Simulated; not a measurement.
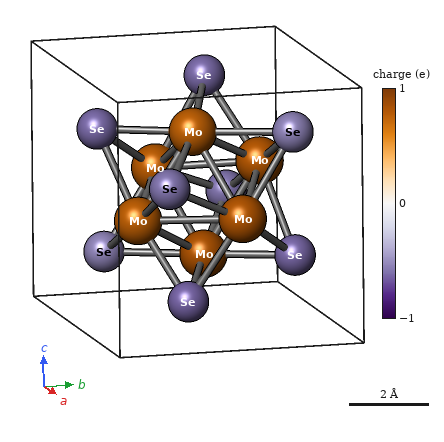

This ball-and-stick model is shown slightly off an axis. The parallelepiped is the simulation cell. The atoms of this Mo3Se4 cell are coloured by their Bader charge.

Computed with an electronic-structure code, DFT, PAW plane waves, PBE. Settings: plane waves up to 420 eV, Brillouin-zone sampling on a 3×3×3 mesh, Fermi-Dirac smearing of 0.1 eV, no spin polarisation.

Who donates electrons here and who accepts them?

Answer. Most positive: Mo; most negative: Se. Charges: about Mo +0.8 e; Se -0.6 to -0.5 e.

Provenance: a known structure type with the cell strained and the atoms shaken on purpose; not relaxed. It was the input of a calculation with the program.

At this level of theory the cell isn't at rest (force components up to 2.8 eV/Å), so its distances can differ from those at equilibrium, the more so the softer the solid.

Timing: the run behind this (14 atoms in its input) took 1.8 min of wall time on 2 threads (processor not recorded). The program was a development build.
